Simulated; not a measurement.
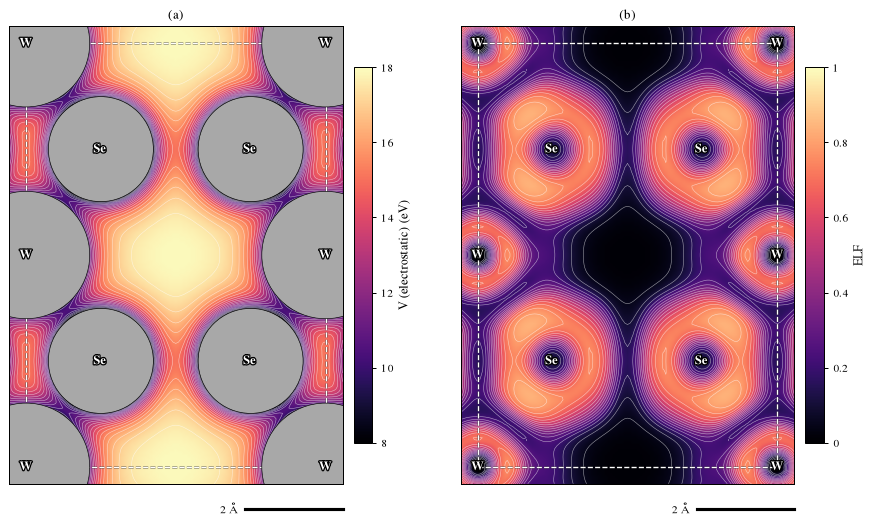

*WSe2. (a) electrostatic potential (local pseudopotential plus Hartree) felt by an electron; (b) electron localisation function on the (011) plane of the conventional cell. Grey discs cover the atomic cores in the potential map.*

Space group Fm-3m; started from the fluorite prototype, which need not be the ambient phase.

Level of theory: DFT, r2SCAN+rVV10, plane waves, PAW.

In a PAW calculation such maps are meaningful between the atoms, not at the nuclei.

**What do the fields say about this system?**

The section cuts through W and Se sites.
W–Se (2.67 Å): the ELF is about 0.50 at the midpoint.
The features right at W lie inside the PAW spheres, where the map follows smoothed inner orbitals and isn't to be read closely.
Outside the cores the potential energy rises away from the atoms and is highest about 2.7 Å from the nearest atoms; its zero is arbitrary.

Run time: the r2SCAN+rVV10 single point behind this (3 atoms in its input) took 5.5 s of wall time on 2 threads of AMD EPYC 7R13 (Zen 3), with a peak memory of 0.82 GiB. The host was shared, so the time is rough. The program was a development build.
